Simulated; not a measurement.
## Run report: In₁₆Sb₁₅N, single-point calculation (part 2 of 2)

In₁₆Sb₁₅N (I-43m, 32 atoms in the cell); DFT r2SCAN, scalar-relativistic, plane waves, PAW, no spin polarisation; cutoff 500 eV, 4×4×4 k-mesh, Gaussian smearing of 0.1 eV. The structure was built on a prototype by a generator; it need not be a known phase.

Output, continued
```
  k-point 0: bands = ["-21.9976", "-21.9976", "-21.9976", "-21.9974", "-21.9974", "-21.9974", "-21.9973", "-21.9972", "-21.9972", "-21.9968", "-21.9968", "-21.9968", "-21.9933", "-21.9933", "-21.9933", "-21.9884", "-21.9884", "-21.9884", "-21.9884", "-21.9872", "-21.9872", "-21.9872", "-21.9866", "-21.9866", "-21.9862", "-21.9862", "-21.9862", "-21.9840", "-21.9840", "-21.9840", "-21.9840", "-21.9840", "-21.9840", "-21.9794", "-21.9794", "-21.9794", "-21.9792", "-21.9792", "-21.9787", "-21.9787",
      "-21.9787", "-21.9772", "-21.9772", "-21.9772", "-21.9772", "-21.9738", "-21.9738", "-21.9737", "-21.9714", "-21.9714", "-21.9707", "-21.9707", "-21.9707", "-21.9707", "-21.9707", "-21.9707", "-21.9699", "-21.9699", "-21.9699", "-21.9687", "-21.9629", "-21.9628", "-21.9628", "-21.9582", "-21.9573", "-21.9573", "-21.9573", "-21.9569", "-21.9569", "-21.9569", "-21.9566", "-21.9566", "-21.9566", "-21.9562", "-21.9562", "-9.3507", "-8.0969", "-8.0969", "-8.0939", "-8.0939",
      "-8.0939", "-8.0461", "-8.0461", "-8.0461", "-8.0309", "-8.0309", "-8.0309", "-7.9626", "-7.9626", "-7.9515", "-7.9515", "-7.9515", "-7.9360", "-7.9360", "-7.9360", "-7.8880", "-7.8774", "-7.8774", "-7.8712", "-7.8712", "-7.8712", "-7.8567", "-7.8567", "-7.8470", "-7.8470", "-7.8470", "-7.8413", "-7.8413", "-7.8413", "-7.8050", "-7.8050", "-7.8050", "-7.8042", "-7.7962", "-7.7962", "-7.7962", "-7.7924", "-7.7924", "-7.7924", "-7.7885",
      "-7.7885", "-7.7884", "-7.7882", "-7.7882", "-7.7882", "-7.7744", "-7.7744", "-7.7744", "-7.7727", "-7.7727", "-7.7727", "-7.7455", "-7.7455", "-7.7455", "-7.7326", "-7.7326", "-7.7322", "-7.7316", "-7.7316", "-7.7316", "-7.7304", "-7.7304", "-7.7304", "-7.7257", "-7.7257", "-7.7257", "-7.7231", "-7.7231", "-7.7231", "-7.7229", "-7.7229", "-7.7216", "-7.7146", "-7.7146", "-7.7146", "-6.4929", "-3.7317", "-2.5548", "-2.5548", "-2.5548",
      "-2.4382", "-2.4382", "-2.4382", "-2.4054", "-2.4054", "-2.3911", "-2.3911", "-2.3911", "-1.8583", "-1.7036", "-1.7036", "1.2189", "1.2189", "1.2189", "1.6928", "2.0392", "2.0392", "2.0392", "2.3154", "2.3154", "2.3154", "2.3211", "2.3211", "2.3624", "2.3624", "2.3624", "3.9220", "3.9220", "3.9220", "4.4360", "4.5022", "4.5022", "4.5022", "4.5082", "4.5082", "4.5082", "4.5911", "4.5911", "4.7996", "4.7996",
      "4.7996", "4.9818", "4.9818", "4.9818", "5.7247", "5.7247", "5.7247", "6.1283", "6.1283", "6.2744", "6.2744", "6.2744", "6.3742", "6.4036", "6.4036", "6.4036", "6.8347", "7.2402", "7.2402", "7.2402", "8.6259", "8.6259", "8.8017", "8.8017", "8.8017", "8.8712", "9.1615", "9.4041", "9.4041", "9.4041", "9.6706", "9.6706", "9.7768", "9.7768", "9.7768", "9.8614", "9.8614", "9.8614"]
  k-point 1: bands = ["-21.9977", "-21.9977", "-21.9976", "-21.9974", "-21.9974", "-21.9973", "-21.9972", "-21.9971", "-21.9971", "-21.9969", "-21.9968", "-21.9968", "-21.9933", "-21.9933", "-21.9933", "-21.9888", "-21.9884", "-21.9883", "-21.9879", "-21.9873", "-21.9872", "-21.9871", "-21.9866", "-21.9865", "-21.9863", "-21.9862", "-21.9862", "-21.9840", "-21.9840", "-21.9840", "-21.9840", "-21.9840", "-21.9840", "-21.9794", "-21.9794", "-21.9793", "-21.9792", "-21.9792", "-21.9787", "-21.9787",
      "-21.9786", "-21.9776", "-21.9774", "-21.9773", "-21.9769", "-21.9738", "-21.9738", "-21.9737", "-21.9713", "-21.9713", "-21.9710", "-21.9709", "-21.9708", "-21.9707", "-21.9706", "-21.9705", "-21.9698", "-21.9698", "-21.9697", "-21.9689", "-21.9629", "-21.9629", "-21.9628", "-21.9581", "-21.9574", "-21.9573", "-21.9572", "-21.9570", "-21.9569", "-21.9568", "-21.9566", "-21.9565", "-21.9565", "-21.9563", "-21.9563", "-9.3507", "-8.0964", "-8.0964", "-8.0940", "-8.0940",
      "-8.0940", "-8.0464", "-8.0463", "-8.0463", "-8.0310", "-8.0310", "-8.0309", "-7.9627", "-7.9627", "-7.9515", "-7.9514", "-7.9511", "-7.9372", "-7.9366", "-7.9365", "-7.8847", "-7.8776", "-7.8754", "-7.8715", "-7.8686", "-7.8686", "-7.8621", "-7.8591", "-7.8517", "-7.8498", "-7.8485", "-7.8433", "-7.8376", "-7.8342", "-7.8093", "-7.8049", "-7.8045", "-7.8041", "-7.7960", "-7.7959", "-7.7954", "-7.7933", "-7.7915", "-7.7908", "-7.7886",
      "-7.7884", "-7.7878", "-7.7872", "-7.7863", "-7.7858", "-7.7760", "-7.7753", "-7.7748", "-7.7745", "-7.7743", "-7.7732", "-7.7444", "-7.7440", "-7.7436", "-7.7348", "-7.7348", "-7.7336", "-7.7330", "-7.7317", "-7.7307", "-7.7305", "-7.7304", "-7.7298", "-7.7255", "-7.7253", "-7.7252", "-7.7242", "-7.7240", "-7.7230", "-7.7215", "-7.7211", "-7.7200", "-7.7153", "-7.7153", "-7.7144", "-6.4926", "-3.6406", "-2.9425", "-2.7248", "-2.6858",
      "-2.6331", "-2.5394", "-2.3741", "-2.3055", "-2.2222", "-2.1607", "-2.1499", "-2.0028", "-1.9080", "-1.8504", "-1.7228", "1.2422", "1.3981", "1.4281", "1.4441", "1.6949", "1.7909", "1.8416", "1.8777", "2.0497", "2.1109", "2.4201", "2.4214", "2.4959", "2.5559", "3.0889", "3.8794", "3.9579", "3.9728", "4.3162", "4.4072", "4.4638", "4.5459", "4.5499", "4.7091", "4.7494", "4.7770", "4.9139", "4.9572", "5.0141",
      "5.0813", "5.1473", "5.1864", "5.2611", "5.3759", "5.5600", "5.6257", "5.8134", "5.8597", "5.9206", "5.9332", "5.9488", "6.1487", "6.2406", "6.3144", "6.4455", "6.6526", "6.9330", "7.2000", "7.8052", "8.7743", "8.8327", "8.8553", "8.9454", "9.0904", "9.2358", "9.3512", "9.4495", "9.4731", "9.5746", "9.5982", "9.6448", "9.7353", "9.7674", "9.8616", "9.8754", "10.0935", "10.2316"]
  k-point 2: bands = ["-21.9978", "-21.9978", "-21.9976", "-21.9974", "-21.9973", "-21.9972", "-21.9971", "-21.9970", "-21.9970", "-21.9970", "-21.9969", "-21.9969", "-21.9933", "-21.9933", "-21.9933", "-21.9889", "-21.9885", "-21.9881", "-21.9877", "-21.9875", "-21.9872", "-21.9870", "-21.9865", "-21.9865", "-21.9864", "-21.9864", "-21.9863", "-21.9840", "-21.9840", "-21.9840", "-21.9840", "-21.9840", "-21.9840", "-21.9793", "-21.9793", "-21.9792", "-21.9792", "-21.9792", "-21.9788", "-21.9786",
      "-21.9785", "-21.9777", "-21.9775", "-21.9773", "-21.9767", "-21.9738", "-21.9737", "-21.9737", "-21.9712", "-21.9712", "-21.9711", "-21.9710", "-21.9709", "-21.9708", "-21.9705", "-21.9705", "-21.9698", "-21.9697", "-21.9693", "-21.9692", "-21.9629", "-21.9629", "-21.9628", "-21.9579", "-21.9577", "-21.9574", "-21.9572", "-21.9570", "-21.9569", "-21.9567", "-21.9565", "-21.9565", "-21.9565", "-21.9564", "-21.9563", "-9.3507", "-8.0959", "-8.0959", "-8.0942", "-8.0941",
      "-8.0941", "-8.0467", "-8.0464", "-8.0464", "-8.0311", "-8.0310", "-8.0310", "-7.9627", "-7.9627", "-7.9515", "-7.9513", "-7.9508", "-7.9383", "-7.9372", "-7.9369", "-7.8796", "-7.8776", "-7.8752", "-7.8714", "-7.8679", "-7.8640", "-7.8637", "-7.8620", "-7.8555", "-7.8533", "-7.8516", "-7.8453", "-7.8354", "-7.8245", "-7.8172", "-7.8048", "-7.8038", "-7.8036", "-7.7962", "-7.7956", "-7.7946", "-7.7945", "-7.7904", "-7.7890", "-7.7887",
      "-7.7871", "-7.7871", "-7.7856", "-7.7854", "-7.7819", "-7.7787", "-7.7773", "-7.7770", "-7.7768", "-7.7742", "-7.7733", "-7.7430", "-7.7414", "-7.7401", "-7.7382", "-7.7375", "-7.7344", "-7.7344", "-7.7316", "-7.7310", "-7.7308", "-7.7304", "-7.7294", "-7.7251", "-7.7249", "-7.7248", "-7.7246", "-7.7241", "-7.7235", "-7.7202", "-7.7200", "-7.7185", "-7.7164", "-7.7162", "-7.7142", "-6.4923", "-3.4189", "-3.3121", "-2.8046", "-2.7626",
      "-2.7138", "-2.5571", "-2.1762", "-2.1222", "-2.1188", "-2.1086", "-2.0783", "-2.0258", "-2.0256", "-1.7842", "-1.7382", "1.2521", "1.2878", "1.4845", "1.5342", "1.6021", "1.6329", "1.7068", "1.7738", "1.9410", "1.9513", "2.4021", "2.4247", "2.5287", "2.5859", "3.7018", "3.8431", "4.0163", "4.1169", "4.3126", "4.3460", "4.5190", "4.5839", "4.6668", "4.6739", "4.8019", "4.8043", "4.9083", "4.9676", "5.0345",
      "5.1756", "5.1968", "5.3962", "5.4442", "5.5471", "5.6293", "5.6353", "5.6650", "5.7323", "5.7822", "5.8259", "5.9425", "6.0608", "6.1406", "6.1591", "6.1740", "6.2178", "6.7523", "7.1471", "8.0690", "8.6563", "8.9360", "8.9822", "9.0245", "9.1915", "9.2923", "9.2993", "9.4943", "9.6400", "9.6869", "9.7123", "9.7865", "9.8610", "9.9238", "9.9515", "10.0595", "10.0956", "10.2036"]
  k-point 7: bands = ["-21.9981", "-21.9974", "-21.9974", "-21.9974", "-21.9972", "-21.9972", "-21.9972", "-21.9972", "-21.9972", "-21.9972", "-21.9968", "-21.9968", "-21.9933", "-21.9933", "-21.9933", "-21.9894", "-21.9878", "-21.9878", "-21.9878", "-21.9871", "-21.9871", "-21.9871", "-21.9867", "-21.9867", "-21.9867", "-21.9864", "-21.9864", "-21.9840", "-21.9840", "-21.9840", "-21.9840", "-21.9840", "-21.9840", "-21.9792", "-21.9792", "-21.9792", "-21.9791", "-21.9791", "-21.9786", "-21.9786",
      "-21.9786", "-21.9777", "-21.9777", "-21.9777", "-21.9764", "-21.9738", "-21.9737", "-21.9737", "-21.9714", "-21.9714", "-21.9714", "-21.9708", "-21.9708", "-21.9705", "-21.9705", "-21.9705", "-21.9698", "-21.9694", "-21.9694", "-21.9694", "-21.9630", "-21.9628", "-21.9628", "-21.9576", "-21.9576", "-21.9576", "-21.9574", "-21.9569", "-21.9569", "-21.9569", "-21.9566", "-21.9566", "-21.9563", "-21.9563", "-21.9563", "-9.3507", "-8.0951", "-8.0951", "-8.0944", "-8.0944",
      "-8.0944", "-8.0467", "-8.0467", "-8.0467", "-8.0311", "-8.0311", "-8.0311", "-7.9628", "-7.9628", "-7.9506", "-7.9506", "-7.9506", "-7.9388", "-7.9388", "-7.9388", "-7.8754", "-7.8754", "-7.8706", "-7.8685", "-7.8685", "-7.8685", "-7.8625", "-7.8625", "-7.8625", "-7.8562", "-7.8456", "-7.8456", "-7.8300", "-7.8300", "-7.8300", "-7.8006", "-7.8006", "-7.8006", "-7.7944", "-7.7944", "-7.7944", "-7.7929", "-7.7908", "-7.7908", "-7.7908",
      "-7.7885", "-7.7885", "-7.7885", "-7.7850", "-7.7850", "-7.7781", "-7.7781", "-7.7781", "-7.7722", "-7.7722", "-7.7722", "-7.7429", "-7.7380", "-7.7380", "-7.7380", "-7.7355", "-7.7355", "-7.7355", "-7.7340", "-7.7340", "-7.7340", "-7.7278", "-7.7278", "-7.7270", "-7.7270", "-7.7227", "-7.7227", "-7.7227", "-7.7214", "-7.7214", "-7.7214", "-7.7172", "-7.7172", "-7.7172", "-7.7145", "-6.4920", "-3.0697", "-3.0697", "-3.0697", "-2.9885",
      "-2.9885", "-2.8208", "-2.3603", "-2.3603", "-2.3603", "-2.0194", "-1.6587", "-1.6587", "-1.6587", "-1.6350", "-1.6350", "1.1956", "1.1956", "1.1956", "1.4362", "1.4362", "1.4362", "1.5009", "1.5009", "1.5009", "1.5872", "2.9992", "3.3373", "3.3373", "3.3373", "3.6311", "3.6311", "4.0877", "4.0877", "4.0877", "4.3026", "4.3026", "4.4066", "4.4066", "4.4066", "4.4834", "4.4834", "4.4834", "4.6774", "5.2080",
      "5.2080", "5.2080", "5.8171", "5.8171", "5.8171", "5.8802", "5.8802", "5.8802", "5.9714", "5.9714", "5.9714", "6.2193", "6.2193", "6.2193", "6.3278", "6.3278", "6.3278", "6.4437", "6.4437", "7.4929", "8.1890", "8.1890", "8.1890", "9.1078", "9.1078", "9.1078", "9.1672", "9.1672", "9.2535", "9.5445", "9.6282", "9.6282", "9.6282", "9.8693", "9.8693", "10.8503", "10.8503", "10.8503"]
```

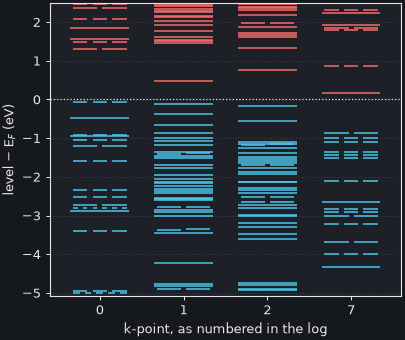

**Figure 1.** Kohn–Sham levels near the Fermi level (dotted) at the few k-points that the log prints; levels within 0.02 eV of each other stand side by side. The system is metallic on the full mesh.

Summary

- outcome: converged
- space group (tolerance 0.01 Å): I-43m (217)
- electrons treated: 438
- free energy: −187666.9060 eV
- Fermi energy: 7.318 eV
- gap on the k-point mesh: none (metallic)
- pressure: 0.82 GPa
- largest force (length of the vector): 0.036 eV/Å
- wall time: 2.1 min (CPU time 15 min)
- peak memory: 11 GiB

Hardware: 8 threads of Arm Neoverse V1. The host was shared, and the program was a development build.
